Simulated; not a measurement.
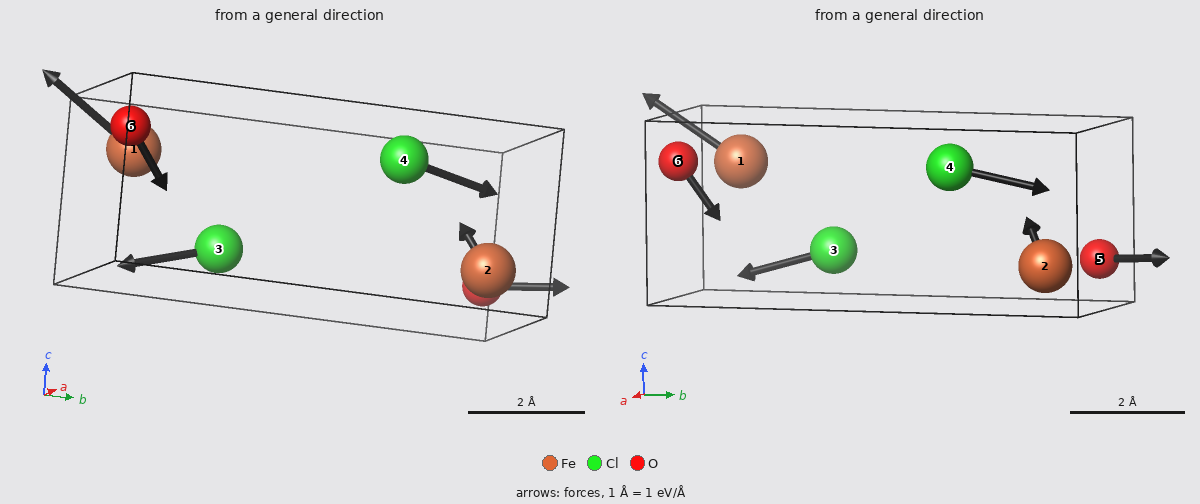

We look at a spheres-only model of the crystal from two general directions. One simulation cell is framed, with atoms on its boundary repeated. The arrows are the computed forces on the atoms.

System: FeClO. Electronic-structure method: unnamed code, DFT, PAW plane waves, LDA+U. Parameters: plane waves to 420 eV, k-point mesh 5×3×6, Fermi-Dirac smearing of 0.056 eV, U_eff = 5.50 eV on Fe d, around-mean-field double counting, collinear spins.

> Would an optimiser stop at this geometry?

No. The atoms still feel forces of up to about 1.7 eV/Å, far above a usual threshold of 0.01 to 0.03 eV/Å.

> State the average force for each kind of atom.

Mean magnitudes: about Fe 1.1 eV/Å, Cl 1.5 eV/Å, O 1.1 eV/Å.

The model is a known structure type with the cell strained and the atoms shaken on purpose; its atoms and cell weren't optimised. It went into a calculation with the program.

The run behind this (6 atoms in its input) needed 2.3 min of wall time on one thread (processor not recorded). The program was a development build.
